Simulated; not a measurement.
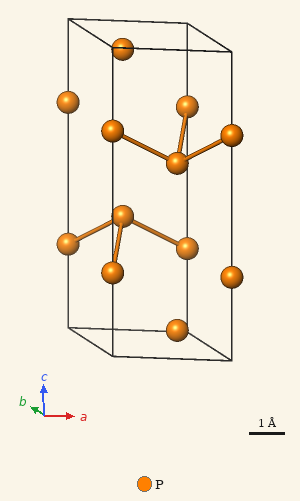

Normal modes of a crystal of P (a generated structure), at the zone centre. The picture is a ball-and-stick view of the conventional cell (3 times the calculation's cell), seen slightly off an axis. Lengths and directions refer to the drawn axes.

Theory: DFT PBE, scalar-relativistic, plane waves, PAW. Settings: plane-wave cutoff 420 eV; k-point mesh 20 × 20 × 18; occupations fermi dirac; smearing width 0.15 eV; no spin polarisation.

The frequencies depend somewhat on the k-mesh and the smearing.

### List the optical modes.

The calculation's cell holds 2 atoms, so there are 3 optical modes, in 2 levels when close ones are counted together. The optical modes span E_g + A₁g. No level is unstable.

```csv
level,symmetry,frequency (cm⁻¹),activity
1,E_g,263,Raman-active
2,A₁g,373,Raman-active
```

The displacement patterns (one member of each degenerate set):

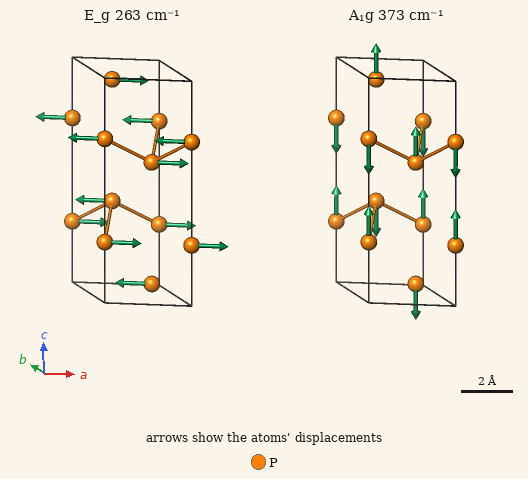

Timing: the PBE phonon run behind this took 2.8 min on one thread of Arm Neoverse V1, with a peak memory of 1.7 GiB. Command: `dft run input.yaml --threads 1 --pin off --max-ram 2560MiB --backend cpu --events-out ev --progress --plain --runs-dir out`. The host was shared, so the time is rough. The program was a development build.
